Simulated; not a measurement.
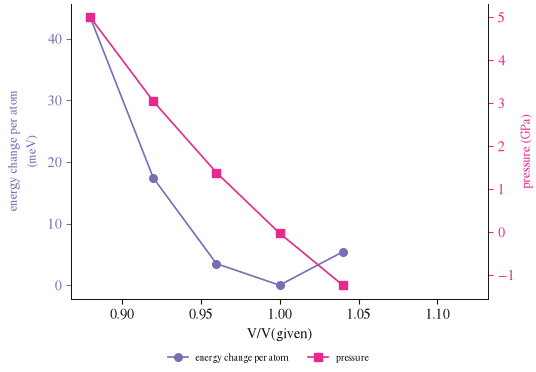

The figure shows the energy change per atom and pressure against V/V(given) for Sc, space group Pm-3m (No. 221).

Cell as given: a = 3.022 Å, b = 3.022 Å, c = 3.022 Å, α = 90.00°, β = 90.00°, γ = 90.00°; 1 atom.

Calculation: plane-wave DFT, scalar-relativistic PAW made under PBE with cores redone for the functional, no dispersion; the given relaxed cell is scaled uniformly, energy at zero smearing counts from the unscaled cell, pressure at the given Fermi-Dirac smearing is positive in compression. Level: RPBE, no spin polarisation.

wave cutoff 420 eV; smearing width 0.1 eV; k mesh 12×12×12.

V(given) is 27.60 Å³/atom.

The points at V/V(given) 1.08 and 1.12 are left out of the plot. What values does the calculation give there?

```tsv
V/V(given)	energy change per atom (meV)	pressure (GPa)
1.08	18.49	-2.27
1.12	38.13	-3.15
```

Cost: 7 timed runs behind this (RPBE equation of state) took 0.54 to 1.1 s of wall time each (median 0.66 s), on 2 threads (processor not recorded). The program was a development build.
